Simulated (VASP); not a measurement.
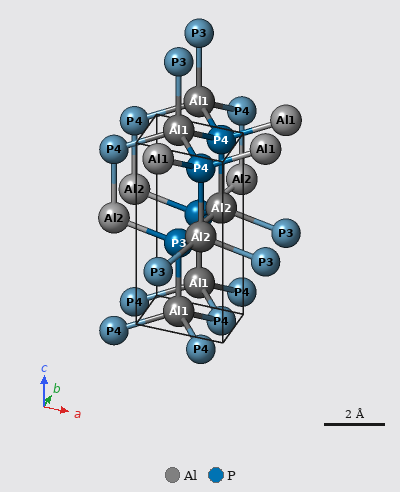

The structure as given in the input (ball-and-stick view of the cell of the calculation, repeated 1 × 2 × 1, seen slightly off an axis; neighbours outside the cell are drawn fainter; atoms are numbered from 1 in the order of the input). Near neighbours in the crystal (not all of them lie inside the picture): Al has 4 P at 2.36 to 2.39 Å; P has 4 Al at 2.36 to 2.39 Å.

**Geometry relaxation of AlP (part 1 of 3)**

- system: AlP (P6₃mc, 4 atoms in the cell)
- method: Kohn-Sham DFT of a periodic cell, PBEsol, VASP PAW PBE potentials, recommended, no spin polarisation (VASP 6.6.1)

The structure was built on a prototype by a generator; it need not be a known phase.

INCAR:
```
SYSTEM = AlP
ALGO     = Normal         ! electronic algorithm
EDIFF    = 1E-6           ! SCF threshold, eV
EDIFFG   = -0.005         ! ionic threshold
ENCUT    = 230            ! plane-wave cutoff, eV
GGA      = PS             ! functional
IBRION   = 2              ! ionic algorithm
ISIF     = 3              ! what is computed and relaxed
ISMEAR   = 0              ! smearing method
LASPH    = .TRUE.         ! aspherical terms in the spheres
LCHARG   = .FALSE.        ! write CHGCAR
LREAL    = .FALSE.        ! projectors in reciprocal space
LWAVE    = .FALSE.        ! write WAVECAR
NELM     = 120            ! most SCF steps
NSW      = 40             ! ionic steps
PREC     = Accurate       ! precision mode
SIGMA    = 0.02           ! smearing width, eV
```

KPOINTS:
```
k-points
0
G
  8 8 4
  0 0 0
```

POSCAR:
```
AlP
1.0
    3.8500000000      0.0000000000      0.0000000000
   -1.9250000000      3.3341978000      0.0000000000
    0.0000000000      0.0000000000      6.3300000000
Al P
2 2
Direct
    0.3333333300      0.6666666700      0.0000000000
    0.6666666700      0.3333333300      0.5000000000
    0.3333333300      0.6666666700      0.3770000000
    0.6666666700      0.3333333300      0.8770000000
```

Hardware: 1 thread of Intel Xeon (Sapphire Rapids), 64 GiB of memory available, shared host.

Command:
```bash
cat potpaw_PBE.64/Al/POTCAR potpaw_PBE.64/P/POTCAR > POTCAR
mpirun -np 1 vasp_std > vasp.out
```

OSZICAR:
```
N       E                     dE             d eps       ncg     rms          rms(c)
DAV:   1     0.187276309886E+02    0.18728E+02   -0.38131E+03   728   0.564E+02
DAV:   2    -0.207946068432E+02   -0.39522E+02   -0.36523E+02  1036   0.112E+02
DAV:   3    -0.226332394320E+02   -0.18386E+01   -0.18281E+01   932   0.255E+01
DAV:   4    -0.226555866518E+02   -0.22347E-01   -0.22332E-01   872   0.351E+00
DAV:   5    -0.226560153628E+02   -0.42871E-03   -0.42866E-03   916   0.436E-01    0.736E+00
DAV:   6    -0.220350730653E+02    0.62094E+00   -0.10111E+00   800   0.506E+00    0.468E+00
DAV:   7    -0.219258416928E+02    0.10923E+00   -0.43081E-01   868   0.338E+00    0.173E+00
DAV:   8    -0.219207461296E+02    0.50956E-02   -0.33532E-02   804   0.106E+00    0.213E-01
DAV:   9    -0.219207856732E+02   -0.39544E-04   -0.11194E-03   896   0.233E-01    0.808E-02
DAV:  10    -0.219208900766E+02   -0.10440E-03   -0.15573E-04   808   0.848E-02    0.178E-02
DAV:  11    -0.219208903999E+02   -0.32326E-06   -0.13244E-05   920   0.225E-02    0.207E-02
DAV:  12    -0.219208907096E+02   -0.30976E-06   -0.31061E-06   776   0.104E-02
   1 F= -.21920891E+02 E0= -.21920891E+02  d E =-.219209E+02
       N       E                     dE             d eps       ncg     rms          rms(c)
DAV:   1    -0.219241164018E+02   -0.32260E-02   -0.20487E-01   812   0.282E+00    0.395E-01
DAV:   2    -0.219233544525E+02    0.76195E-03   -0.13029E-02   888   0.823E-01    0.166E-01
DAV:   3    -0.219226332265E+02    0.72123E-03   -0.70033E-04   852   0.187E-01    0.101E-01
DAV:   4    -0.219223794774E+02    0.25375E-03   -0.81412E-04   888   0.180E-01    0.192E-02
DAV:   5    -0.219223826509E+02   -0.31735E-05   -0.10209E-04   796   0.718E-02    0.218E-02
DAV:   6    -0.219223822987E+02    0.35216E-06   -0.31494E-06   824   0.121E-02
   2 F= -.21922382E+02 E0= -.21922382E+02  d E =-.149159E-02
       N       E                     dE             d eps       ncg     rms          rms(c)
DAV:   1    -0.219234090185E+02   -0.10264E-02   -0.28291E-02   812   0.105E+00    0.138E-01
DAV:   2    -0.219233040672E+02    0.10495E-03   -0.17834E-03   884   0.305E-01    0.626E-02
DAV:   3    -0.219232050932E+02    0.98974E-04   -0.95703E-05   852   0.691E-02    0.381E-02
DAV:   4    -0.219231703205E+02    0.34773E-04   -0.11123E-04   884   0.663E-02    0.727E-03
DAV:   5    -0.219231711669E+02   -0.84635E-06   -0.13776E-05   784   0.263E-02    0.782E-03
DAV:   6    -0.219231711093E+02    0.57553E-07   -0.37767E-07   372   0.442E-03
   3 F= -.21923171E+02 E0= -.21923171E+02  d E =-.228040E-02
       N       E                     dE             d eps       ncg     rms          rms(c)
DAV:   1    -0.219233521036E+02   -0.18094E-03   -0.21639E-03   796   0.291E-01    0.272E-02
DAV:   2    -0.219233197217E+02    0.32382E-04   -0.10558E-04   884   0.700E-02    0.156E-02
DAV:   3    -0.219233064060E+02    0.13316E-04   -0.29115E-05   888   0.335E-02    0.462E-03
DAV:   4    -0.219233061557E+02    0.25030E-06   -0.32638E-06   676   0.121E-02
   4 F= -.21923306E+02 E0= -.21923306E+02  d E =-.135046E-03
       N       E                     dE             d eps       ncg     rms          rms(c)
DAV:   1    -0.219234346687E+02   -0.12826E-03   -0.32539E-03   796   0.357E-01    0.336E-02
DAV:   2    -0.219233845204E+02    0.50148E-04   -0.15859E-04   892   0.858E-02    0.194E-02
DAV:   3    -0.219233638664E+02    0.20654E-04   -0.45244E-05   884   0.417E-02    0.565E-03
DAV:   4    -0.219233634804E+02    0.38596E-06   -0.50463E-06   772   0.151E-02
   5 F= -.21923363E+02 E0= -.21923363E+02  d E =-.192371E-03
       N       E                     dE             d eps       ncg     rms          rms(c)
DAV:   1    -0.219234100983E+02   -0.46232E-04   -0.10841E-03   828   0.202E-01    0.333E-02
DAV:   2    -0.219233763458E+02    0.33753E-04   -0.62713E-05   840   0.514E-02    0.183E-02
DAV:   3    -0.219233661625E+02    0.10183E-04   -0.35248E-05   852   0.325E-02    0.656E-03
DAV:   4    -0.219233655845E+02    0.57798E-06   -0.18572E-06   620   0.913E-03
   6 F= -.21923366E+02 E0= -.21923366E+02  d E =-.210410E-05
       N       E                     dE             d eps       ncg     rms          rms(c)
DAV:   1    -0.219233810673E+02   -0.14905E-04   -0.21384E-04   824   0.892E-02    0.155E-02
DAV:   2    -0.219233746549E+02    0.64124E-05   -0.12765E-05   828   0.231E-02    0.900E-03
DAV:   3    -0.219233730395E+02    0.16154E-05   -0.69773E-06   804   0.144E-02    0.262E-03
DAV:   4    -0.219233731106E+02   -0.71095E-07   -0.36204E-07   360   0.414E-03
   7 F= -.21923373E+02 E0= -.21923373E+02  d E =-.963022E-05
```

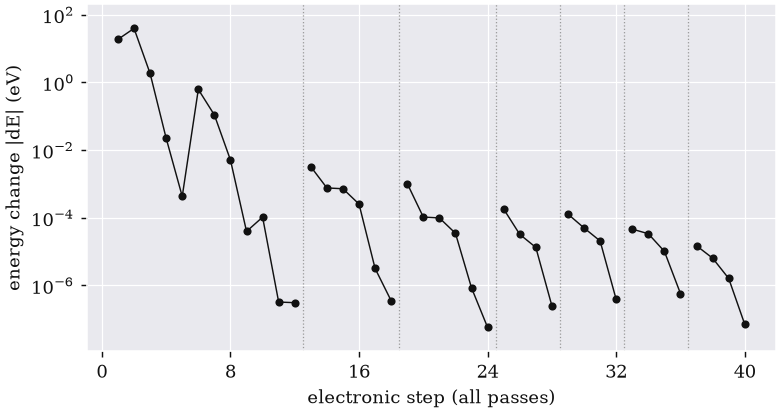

Convergence of the self-consistent field: energy change |dE| against the electronic step. Each stretch between dotted lines is the SCF of one geometry step of a relaxation. The 7 ionic steps take 4 to 12 electronic steps each. The density is held fixed in the first few steps, and dE rises again when its update begins.

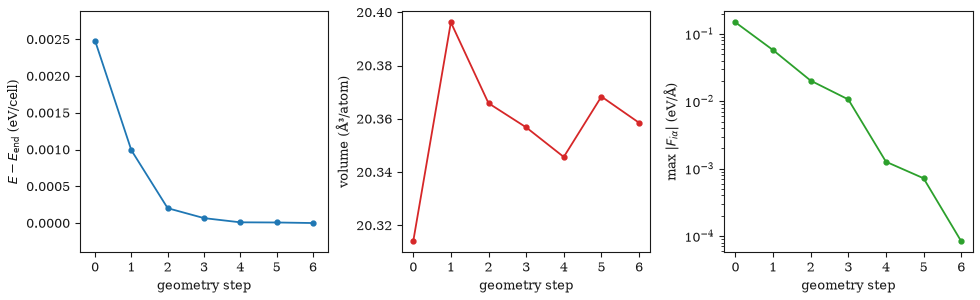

Progress of the relaxation, step by step (steps are counted from 0). The largest moves relative to the cell, 0.007 Å, are those of Al1, Al2, P3 and P4. Largest moves by element: Al 0.007 Å, P 0.007 Å. The volume changes by +0.2 %, with a = b 3.850 → 3.855 Å (+0.1 %), c 6.330 → 6.328 Å (0.0 %). Among the contacts that change: Al1–P3 2.386 → 2.372 Å, Al1–P4 2.355 → 2.362 Å. The space group stays P6_3mc (No. 186). After 6 geometry steps the energy has fallen by 2.5 meV per cell of the calculation. The largest force component goes from 0.15 to under 0.0001 eV/Å. (Atoms are counted from 1 in the order of the input.)

Parts of OUTCAR:
```
SYSTEM = AlP
   EDIFF = 1E-6
   EDIFFG = -0.005
   ENCUT = 230
   GGA = PS
   IBRION = 2
   ISIF = 3
   ISMEAR = 0
   LASPH = .TRUE.
   LREAL = .FALSE.
   NELM = 120
   NSW = 40
   PREC = Accurate

 ion  position               nearest neighbor table
   1  0.333  0.667  0.000-   4 2.36   4 2.36   4 2.36   3 2.39
   2  0.667  0.333  0.500-   3 2.36   3 2.36   3 2.36   4 2.39
   3  0.333  0.667  0.377-   2 2.36   2 2.36   2 2.36   1 2.39
   4  0.667  0.333  0.877-   1 2.36   1 2.36   1 2.36   2 2.39

  LATTYP: Found a hexagonal cell.
 ALAT       =     3.8500000000
 C/A-ratio  =     1.6441558442

  Lattice vectors:

 A1 = (   3.8500000000,   0.0000000000,   0.0000000000)
 A2 = (  -1.9250000000,   3.3341978000,   0.0000000000)
 A3 = (   0.0000000000,   0.0000000000,   6.3300000000)

Analysis of symmetry for initial positions (statically):
=====================================================================
 Subroutine PRICEL returns:
 Original cell was already a primitive cell.

 Routine SETGRP: Setting up the symmetry group for a
 hexagonal supercell.

 Subroutine GETGRP returns: Found 12 space group operations
 (whereof  6 operations were pure point group operations)
 out of a pool of 24 trial point group operations.

The static configuration has the point symmetry C_3v.
 The point group associated with its full space group is C_6v.

Analysis of symmetry for dynamics (positions and initial velocities):
=====================================================================
 Subroutine PRICEL returns:
 Original cell was already a primitive cell.

 Routine SETGRP: Setting up the symmetry group for a
 hexagonal supercell.

 Subroutine GETGRP returns: Found 12 space group operations
 (whereof  6 operations were pure point group operations)
 out of a pool of 24 trial point group operations.

The dynamic configuration has the point symmetry C_3v.
 The point group associated with its full space group is C_6v.

 Subroutine INISYM returns: Found 12 space group operations
 (whereof  6 operations are pure point group operations),
 and found     1 'primitive' translations

----------------------------------------------------------------------------------------

                                     Primitive cell

  volume of cell :      81.2561

  direct lattice vectors                    reciprocal lattice vectors
     3.850000000  0.000000000  0.000000000     0.259740260  0.149961109  0.000000000
    -1.925000000  3.334197800  0.000000000     0.000000000  0.299922218  0.000000000
     0.000000000  0.000000000  6.330000000     0.000000000  0.000000000  0.157977883

  length of vectors
     3.850000000  3.849999996  6.330000000     0.299922218  0.299922218  0.157977883

  position of ions in fractional coordinates (direct lattice)
     0.333333330  0.666666670  0.000000000
     0.666666670  0.333333330  0.500000000
     0.333333330  0.666666670  0.377000000
     0.666666670  0.333333330  0.877000000

  ion indices of the primitive-cell ions
   primitive index   ion index
                 1           1
                 2           2
                 3           3
                 4           4

----------------------------------------------------------------------------------------

 KPOINTS: k-points

Automatic generation of k-mesh.
 Grid dimensions read from file:
 generate k-points for:    8    8    4

 Generating k-lattice:

  Cartesian coordinates                     Fractional coordinates (reciprocal lattice)
     0.032467532  0.018745139  0.000000000     0.125000000  0.000000000  0.000000000
     0.000000000  0.037490277  0.000000000     0.000000000  0.125000000  0.000000000
     0.000000000  0.000000000  0.039494471     0.000000000  0.000000000  0.250000000

  Length of vectors
     0.037490277  0.037490277  0.039494471

  Shift w.r.t. Gamma in fractional coordinates (k-lattice)
     0.000000000  0.000000000  0.000000000

 Subroutine IBZKPT returns following result:
 ===========================================

 Found     30 irreducible k-points:

 Following reciprocal coordinates:
            Coordinates               Weight
  0.000000  0.000000  0.000000      1.000000
  0.125000 -0.000000  0.000000      6.000000
  0.250000 -0.000000  0.000000      6.000000
  0.375000  0.000000  0.000000      6.000000
  0.500000 -0.000000  0.000000      3.000000
  0.125000  0.125000  0.000000      6.000000
  0.250000  0.125000  0.000000     12.000000
  0.375000  0.125000  0.000000     12.000000
  0.250000  0.250000  0.000000      6.000000
  0.375000  0.250000  0.000000      6.000000
  0.000000  0.000000  0.250000      2.000000
  0.125000 -0.000000  0.250000     12.000000
  0.250000 -0.000000  0.250000     12.000000
  0.375000  0.000000  0.250000     12.000000
  0.500000 -0.000000  0.250000      6.000000
  0.125000  0.125000  0.250000     12.000000
  0.250000  0.125000  0.250000     24.000000
  0.375000  0.125000  0.250000     24.000000
  0.250000  0.250000  0.250000     12.000000
  0.375000  0.250000  0.250000     12.000000
  0.000000  0.000000  0.500000      1.000000
  0.125000 -0.000000  0.500000      6.000000
  0.250000 -0.000000  0.500000      6.000000
  0.375000  0.000000  0.500000      6.000000
 [... further k-points ...]
   k-points           NKPTS =     30   k-points in BZ     NKDIM =     30   number of bands    NBANDS=     12
   number of dos      NEDOS =    301   number of ions     NIONS =      4
   total plane-waves  NPLWV =  12800
   dimension x,y,z NGX =    20 NGY =   20 NGZ =   32
   dimension x,y,z NGXF=    40 NGYF=   40 NGZF=   64
   ions per type =               2   2
   NGX,Y,Z   is equivalent  to a cutoff of   8.64,  8.64,  8.40 a.u.
   NGXF,Y,Z  is equivalent  to a cutoff of  17.27, 17.27, 16.81 a.u.
 SYSTEM =  AlP
   PREC   = accura    normal or accurate (medium, high low for compatibility)
   ISTART =      0    job   : 0-new  1-cont  2-samecut
   ICHARG =      2    charge: 1-file 2-atom 10-const
   ISPIN  =      1    spin polarized calculation?
   LNONCOLLINEAR =      F non collinear calculations
   LSORBIT =      F    spin-orbit coupling
   LASPH  =      T    aspherical Exc in radial PAW
   ENCUT  =  230.0 eV  16.90 Ry    4.11 a.u.   4.76  4.76  7.83*2*pi/ulx,y,z
   NELM   =    120;   NELMIN=  2; NELMDL= -5     # of ELM steps
   EDIFF  = 0.1E-05   stopping-criterion for ELM
   LREAL  =      F    real-space projection
   EDIFFG = -.5E-02   stopping-criterion for IOM
   NSW    =     40    number of steps for IOM
   IBRION =      2    ionic relax: 0-MD 1-quasi-New 2-CG
   NFREE  =      1    steps in history (QN), initial steepest desc. (CG)
   ISIF   =      3    stress and relaxation
   ISYM   =      2    0-nonsym 1-usesym 2-fastsym
   POTIM  = 0.5000    time-step for ionic-motion
   TEBEG  =    0.0;   TEEND  =   0.0 temperature during run
   PSTRESS=    0.0 pullay stress
   NELECT =      16.0000    total number of electrons
   NUPDOWN=      -1.0000    fix difference up-down
   EMIN   =  10.00;   EMAX   =-10.00  energy-range for DOS
   EFERMI =   0.00;   METHOD = LEGACY
   ISMEAR =     0;   SIGMA  =   0.02  broadening in eV -4-tet -1-fermi 0-gaus
   EFERMI_NEDOS =   21; number of points for ismear=-14 and -15
   IALGO  =     38    algorithm
   IMIX   =      4    mixing-type and parameters
     AMIX     =   0.40;   BMIX     =  1.00
     AMIX_MAG =   1.60;   BMIX_MAG =  1.00
  volume/ion in A,a.u.               =      20.31       137.09
  Fermi-wavevector in a.u.,A,eV,Ry     =   0.952422  1.799817 12.341957  0.907108
  Thomas-Fermi vector in A             =   2.080984
   LORBIT       =      0    0 simple, 1 ext, 2 COOP (PROOUT), +10 PAW based schemes
   GGA     = PS    functional components
   LHFCALC =     F    Hartree Fock is set to
   AEXX    =    0.0000 exact exchange contribution
   IVDW    =     0    specifies the selected vdW correction
   LEPSILON=     F    determine dielectric tensor
   LRPA    =     F    only Hartree local field effects (RPA)
 conjugate gradient relaxation of ions
 non-spin polarized calculation
 Gauss-broadening in eV      SIGMA  =   0.02
  energy-cutoff  :      230.00
  volume of cell :       81.26
 maximum number of plane-waves:       660
 NGX is ok and might be reduce to    20
   NGX =  9   NGY =  9   NGZ = 15

--------------------------------------- Ionic step        1  -------------------------------------------

 number of electron      16.0000007 magnetization

 Free energy of the ion-electron system (eV)
  ---------------------------------------------------
  ext. energy  EPLUGINS =         0.00000000
  ---------------------------------------------------
  free energy    TOTEN  =       -21.92089071 eV

  energy without entropy =      -21.92089071  energy(sigma->0) =      -21.92089071

------------------------ aborting loop because EDIFF is reached ----------------------------------------

  FORCE on cell =-STRESS in cart. coord.  units (eV):
  Direction    XX          YY          ZZ          XY          YZ          ZX
  --------------------------------------------------------------------------------------
  -------------------------------------------------------------------------------------
  Total        0.2983108      0.2983108     -0.2602644      0.0000000     -0.0000000      0.0000000
  in kB        5.8819823      5.8819823     -5.1317973      0.0000000     -0.0000000      0.0000000
  external PRESSURE =       2.2107224 kB  Pullay stress =       0.0000000 kB

 VOLUME and BASIS-vectors are now :
 -----------------------------------------------------------------------------
  energy-cutoff  :      230.00
  volume of cell :       81.26
      direct lattice vectors                 reciprocal lattice vectors
     3.850000000  0.000000000  0.000000000     0.259740260  0.149961109  0.000000000
    -1.925000000  3.334197800  0.000000000     0.000000000  0.299922218  0.000000000
     0.000000000  0.000000000  6.330000000     0.000000000  0.000000000  0.157977883

 POSITION                                       TOTAL-FORCE (eV/Angst)
 -----------------------------------------------------------------------------------
     -0.00000      2.22280      0.00000        -0.000000     -0.000000      0.148792
      1.92500      1.11140      3.16500        -0.000000      0.000000      0.148792
     -0.00000      2.22280      2.38641         0.000000     -0.000000     -0.148792
      1.92500      1.11140      5.55141        -0.000000      0.000000     -0.148792
 -----------------------------------------------------------------------------------
    total drift:                               -0.000004      0.000002     -0.000067

  FREE ENERGIE OF THE ION-ELECTRON SYSTEM (eV)
  ---------------------------------------------------
  free  energy   TOTEN  =       -21.9208907096 eV

  energy  without entropy=      -21.9208907096  energy(sigma->0) =      -21.92089071

--------------------------------------- Ionic step        2  -------------------------------------------

 number of electron      16.0000011 magnetization

------------------------ aborting loop because EDIFF is reached ----------------------------------------
```

The PBEsol cell relaxation behind this (4 atoms in its input) took 18 s of wall time on one MPI rank of Intel Xeon Platinum 8488C (Sapphire Rapids). The machine was shared with other jobs.
